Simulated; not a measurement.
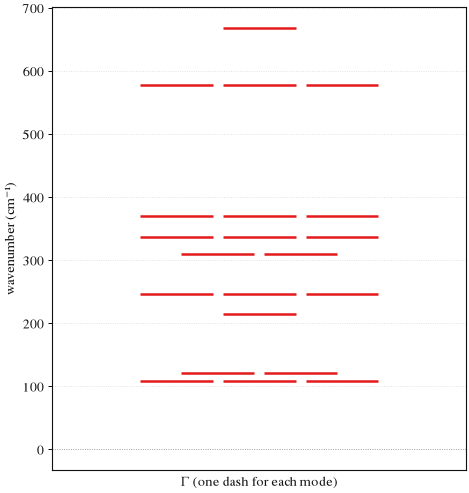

Caption: Zone-centre optical phonon frequencies (the three acoustic modes are left out) for ZnO, space group I-43m (No. 217) (cell built by us, not taken from a database).

No frequency is imaginary, so the structure is stable to these displacements (zone-boundary modes weren't tested here). The highest mode lies at 668.7 cm⁻¹ (without the field of polar modes). The optical modes lie at 107.7 (×3), 121.9 (×2), 214.9, 245.8 (×3), 309.4 (×2), 336.3 (×3), 369.7 (×3), 578.3 (×3), 668.7 cm⁻¹.

How it was computed, with an electronic-structure code: harmonic phonon frequencies at the zone centre with atoms at rest in the given cell, without the long-range term of polar modes, the three translations left out, imaginary frequencies are negative; plane waves with PAW datasets, Γ-centred k mesh. Level: PBE, no spin polarisation.

wave cutoff 420 eV; k mesh 6×6×6; occupations fixed; pressure 0 GPa; phonon method linear response.

Starting cell:
```
CELL_PARAMETERS angstrom
-3.13531 3.13531 3.13531
3.13531 -3.13531 3.13531
3.13531 3.13531 -3.13531
ATOMIC_POSITIONS crystal
Zn 0.32961 0.32961 0.32961
Zn 0.00000 0.00000 0.67039
Zn 0.00000 0.67039 0.00000
Zn 0.67039 0.00000 0.00000
O 0.67627 0.67627 0.67627
O 0.00000 0.00000 0.32373
O 0.00000 0.32373 0.00000
O 0.32373 0.00000 0.00000
```

Input file:
```
crystal:
  lattice:
    - [-3.1353074765, 3.1353074765, 3.1353074765]
    - [3.1353074765, -3.1353074765, 3.1353074765]
    - [3.1353074765, 3.1353074765, -3.1353074765]
  atoms:
    - { symbol: Zn, position: [0.3296092822, 0.3296092822, 0.3296092822] }
    - { symbol: Zn, position: [0.0, 0.0, 0.6703907178] }
    - { symbol: Zn, position: [0.0, 0.6703907178, 0.0] }
    - { symbol: Zn, position: [0.6703907178, 0.0, 0.0] }
    - { symbol: O, position: [0.6762741685, 0.6762741685, 0.6762741685] }
    - { symbol: O, position: [0.0, 0.0, 0.3237258315] }
    - { symbol: O, position: [0.0, 0.3237258315, 0.0] }
    - { symbol: O, position: [0.3237258315, 0.0, 0.0] }
basis:
  ecutwfc: 420
kpoints:
  mp_grid: { grid: [6, 6, 6] }
hamiltonian:
  xc: pbe
scf:
  occupations: { method: fixed }
output:
  eigenvalues: true
phonons:
  method: dfpt
  dielectric: true
  rigid_motions: translations
  eigenvectors: true
```

Launched with:
```bash
dft run input.yaml --threads 1 --pin off --max-ram 2560MiB --backend cpu --events-out ev --progress --plain --runs-dir out
```

The PBE phonon run behind this needed 5.5 min of wall time on one thread of Arm Neoverse V2, with a peak memory of 1.7 GiB. The host was shared with other jobs. The program was a development build.
